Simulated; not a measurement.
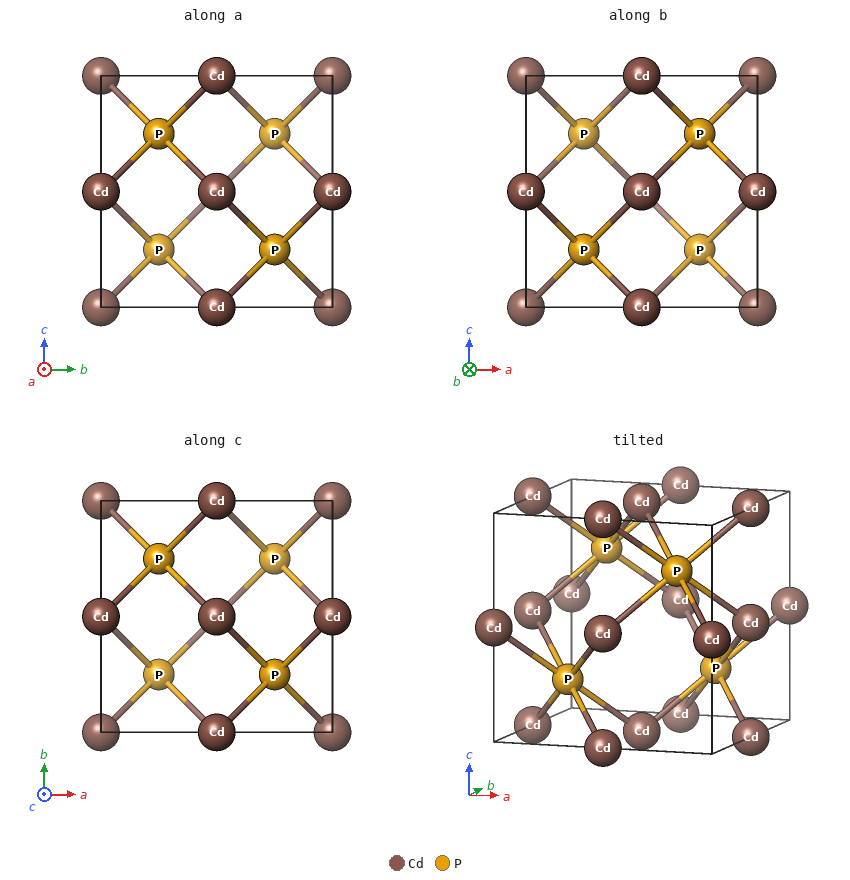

We look at a ball-and-stick model of the crystal along the a axis, along the b axis, along the c axis and slightly off an axis. Lines trace the edges of the conventional unit cell.

Lattice parameters: a = 6.197 Å, b = 6.197 Å, c = 6.197 Å, α = 90.00°, β = 90.00°, γ = 90.00°.

Q: Record the structure as a table of Wyckoff sites.

A: Space group Pn-3m:1 (No. 224).
```csv
atom,site,x,y,z
Cd,6d,0.0000,0.5000,0.5000
P,4b,0.2500,0.2500,0.2500
```

Its origin is a generated cell, made by putting these elements into a known structure type (the compound may or may not exist in this form). What is shown is the relaxed result from the program, DFT, PAW plane waves, r2SCAN.

Timing: the run behind this (10 atoms in its input) took 91 s of wall time on 2 threads of Intel Xeon 6975P-C (Granite Rapids). The host was shared, so the time is rough. The program was a development build.
